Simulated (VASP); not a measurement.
**Energy of ZnSe along a strain of the cell**

System: ZnSe (F-43m, 2 atoms in the cell).
Method: DFT, r2SCAN, plane waves, PAW (VASP 6.6.1).

The 8 runs differ only in the geometry, by a strain of the cell at fixed fractional positions. Against run 5, the strain is εzz = η. The structure was built on a prototype by a generator. The geometry comes from this level: r2SCAN (a point of a series of strains).

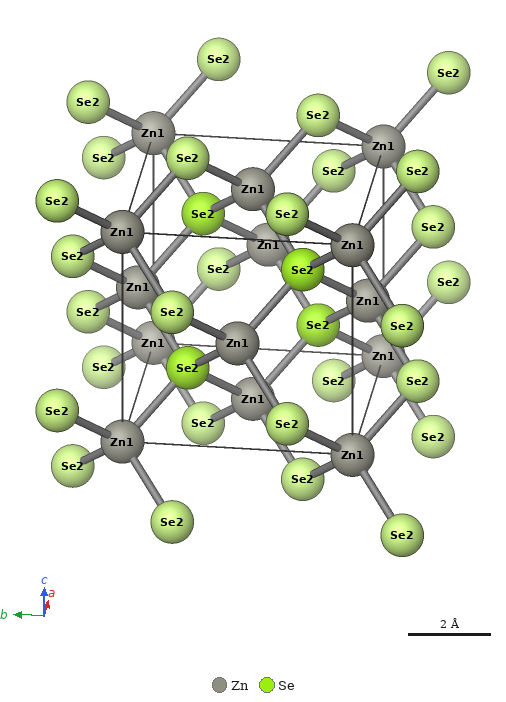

Figure 1. The structure of run 5 (ball-and-stick view of the cell 4 times as large as that of the calculation, set on its symmetry axes, seen at an oblique angle; neighbours outside the cell are drawn fainter; atoms are numbered from 1 in the order of the input).

## INCAR of run 5
```
ENCUT = 520.000000
SIGMA = 0.010000
EDIFF = 1.00e-07
ALGO = Normal
METAGGA = R2SCAN
PREC = Accurate
IBRION = -1
ISIF = 2
ISMEAR = 0
NBANDS = 16
NELM = 120
NSW = 0
LASPH = .TRUE.
LCHARG = .FALSE.
LWAVE = .FALSE.
LREAL = .FALSE.
```

## KPOINTS of run 5
```
KPOINTS created by Atomic Simulation Environment
0
Gamma
8 8 8
0 0 0
```

## KPOINTS_OPT of run 5
```
special points
6
Reciprocal
0.0000000000 0.0000000000 0.0000000000 1
-0.5000000000 -0.5000000000 0.0000000000 1
-0.3750000000 -0.3750000000 0.2500000000 1
-0.3750000000 0.0000000000 0.3750000000 1
0.0000000000 0.0000000000 0.5000000000 1
-0.5000000000 -0.2500000000 0.2500000000 1
```

## POSCAR of run 5
```
Zn Se
 1.0000000000000000
    -0.0000000000000000    2.8324206843821043    2.8324206843821043
     2.8324206843821043    0.0000000000000000    2.8324206843821043
     2.8324206843821043    2.8324206843821043    0.0000000000000000
 Zn  Se
   1   1
Cartesian
  0.0000000000000000 -0.0000000000000000  0.0000000000000000
  1.4162103421910519  1.4162103421910519  1.4162103421910519
```

Command:
```bash
mpirun -np 1 vasp_std
```

Run 6 differs from it as follows:
```diff
-    -0.0000000000000000    2.8324206843821043    2.8324206843821043
-     2.8324206843821043    0.0000000000000000    2.8324206843821043
-     2.8324206843821043    2.8324206843821043    0.0000000000000000
+     0.0000000000000000    2.8324206844000002    2.8607448912000000
+     2.8324206844000002    0.0000000000000000    2.8607448912000000
+     2.8324206844000002    2.8324206844000002    0.0000000000000000
-  0.0000000000000000 -0.0000000000000000  0.0000000000000000
-  1.4162103421910519  1.4162103421910519  1.4162103421910519
+  0.0000000000000000  0.0000000000000000  0.0000000000000000
+  1.4162103422000001  1.4162103422000001  1.4303724456000000
```

## Results, with one run withheld

| run | strain parameter η (%) | free energy per atom, from the lowest run given (meV) | pressure (GPa) |
| --- | --- | --- | --- |
| 1 | −4.0000 | 11.00 | 3.00 |
| 2 | −3.0000 | 6.25 | 2.23 |
| 3 | −2.0000 | 2.83 | 1.49 |
| 4 | −1.0000 | 0.75 | 0.78 |
| 5 | 0.0000 | 0.00 | 0.11 |
| 6 | 1.0000 | ? | ? |
| 7 | 2.0000 | 2.37 | −1.14 |
| 8 | 4.0000 | 9.54 | −2.27 |

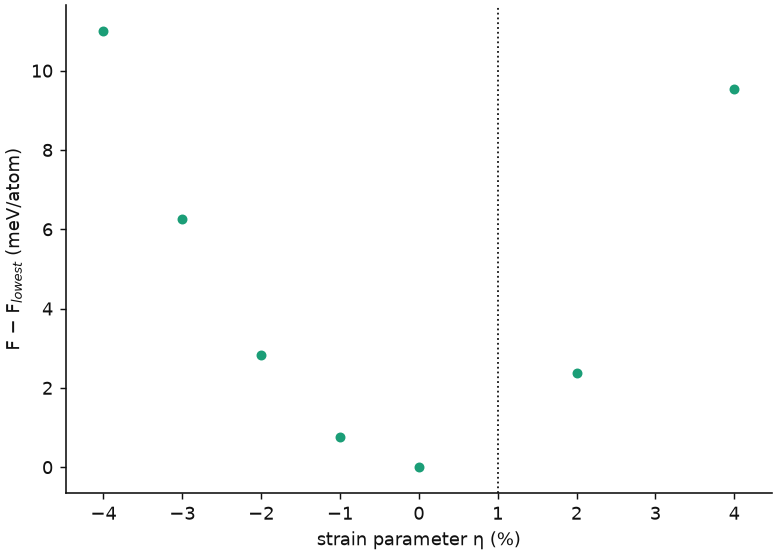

Figure 2. Free energy per atom of the runs given; the dotted line marks run 6.

What should run 6 give?

A cubic polynomial in the coordinate, fitted to the 7 runs given, misses them by at most 0.02 meV per atom. With x = η + 0.5714, it reads F = 0.28551 − 0.83428 x + 0.65058 x² − 0.0054595 x³ (meV per atom). At run 6 it gives 0.56 meV per atom, and the run itself gives 0.56. The fit has its minimum at η = 0.0750 %.

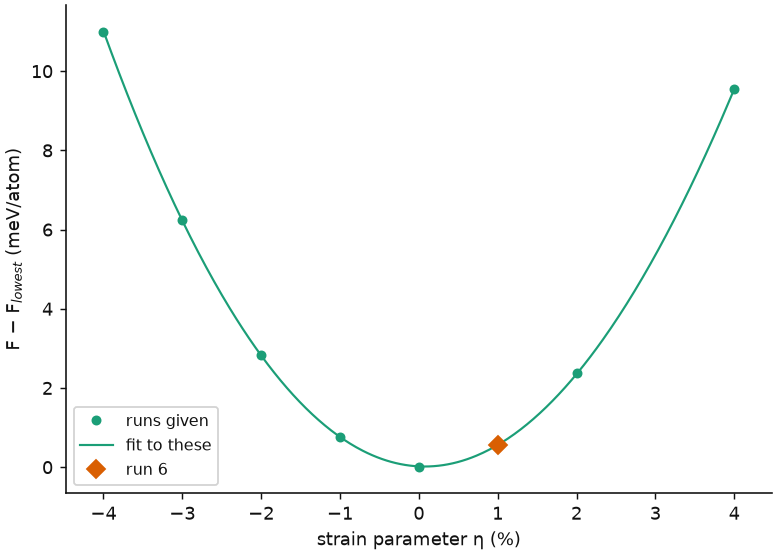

Figure 3. The fit and the withheld run.

## OSZICAR and lines of OUTCAR (run 6)
```
N       E                     dE             d eps       ncg     rms          rms(c)
DAV:   1     0.677642964553E+02    0.67764E+02   -0.89972E+03  1888   0.132E+03
DAV:   2    -0.221561979293E+02   -0.89920E+02   -0.84790E+02  2112   0.258E+02
DAV:   3    -0.276521253574E+02   -0.54959E+01   -0.54780E+01  2256   0.628E+01
DAV:   4    -0.276924808302E+02   -0.40355E-01   -0.40352E-01  2376   0.584E+00
DAV:   5    -0.276926476002E+02   -0.16677E-03   -0.16677E-03  2376   0.329E-01    0.495E+00
DAV:   6    -0.249207327350E+02    0.27719E+01   -0.13234E+00  1976   0.319E+01    0.464E+00
DAV:   7    -0.248917983018E+02    0.28934E-01   -0.30450E-01  2360   0.858E+00    0.219E+00
[...]
DAV:  16    -0.249081036800E+02    0.52804E-07   -0.27768E-08  1088   0.212E-03
   1 F= -.24908104E+02 E0= -.24908104E+02  d E =-.880546E-55
       N       E                     dE             ncg
DAV:   1     0.182475954476E+04   -0.31637E+04      192
DAV:   2     0.128689009432E+04   -0.53787E+03      216
DAV:   3     0.125327323977E+04   -0.33617E+02      256
DAV:   4     0.125306214328E+04   -0.21110E+00      232
DAV:   5     0.125306127238E+04   -0.87090E-03      264
DAV:   6     0.125306126553E+04   -0.68492E-05      232
DAV:   7     0.125306126546E+04   -0.73854E-07      248
[... from OUTCAR:]
   NELECT =      18.0000    total number of electrons
 E-fermi :   1.3457
  free  energy   TOTEN  =       -24.9081036800 eV
  energy  without entropy=      -24.9081036800  energy(sigma->0) =      -24.90810368
```

Timing: 8 timed runs behind this (r2SCAN single point; inputs of 2 atoms) needed 1.8 to 2.8 min of wall time each (median 2.6 min), on one MPI rank of Intel Xeon Platinum 8488C. The hosts were shared with other jobs.
